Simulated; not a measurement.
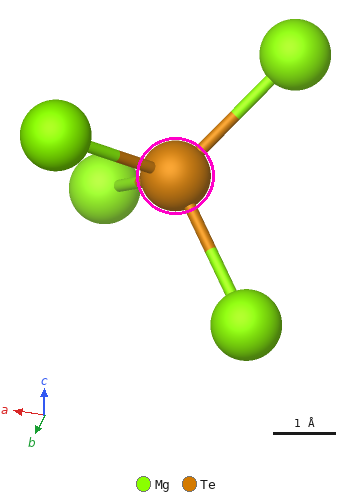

Perfect MgTe. A ball-and-stick model of the atoms within 3.3 Å of one point, seen from a free direction.

All numbers below come from an electronic-structure code, DFT, PBEsol, PAW, plane waves. (plane-wave cutoff 420 eV; k-point mesh 1 × 1 × 1; mesh shifted by (0.25, 0.25, 0.25); collinear spin) Fermi-Dirac smearing of 0.01 eV. A uniform background neutralises the charged cell. The axes drawn are those of the host's conventional cell.

A tellurium atom is replaced by arsenic at the ringed place, in charge state +1. The supercell has 64 sites, and the atoms are relaxed at the host's cell.

Question: Predict the relaxed surroundings of the defect.

Answer: In the host the Te atom has 4 Mg at 2.79 Å; the As atom ends with 4 Mg at 2.60 to 2.69 Å. Of the host's atoms, a magnesium atom moves furthest from its site, by 0.16 Å. The As atom itself moves about 0.12 Å from where it was put, the exact value depending on how a shift of the host is counted. The cell's net moment is 2.00 μB.

The relaxed defect, seen from the same direction:

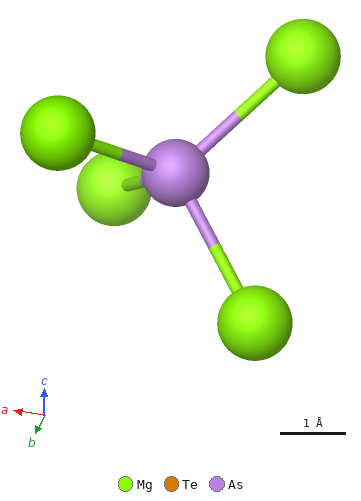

Limits of the set-up: the cell is charged, on a uniform background, and energies carry no finite-size correction.

Time and hardware: the PBEsol relaxation behind this (64 atoms in its input) took 22 s of wall time on one NVIDIA GB300 GPU, with 8 threads of Arm Neoverse V2. Launch command: `dft run in.yaml --threads 8 --pin off --max-ram 118750MiB --runs-dir r --events-out ev --progress --plain --backend cuda --devices 0,`. The machine was shared with other jobs. The program was a development build.
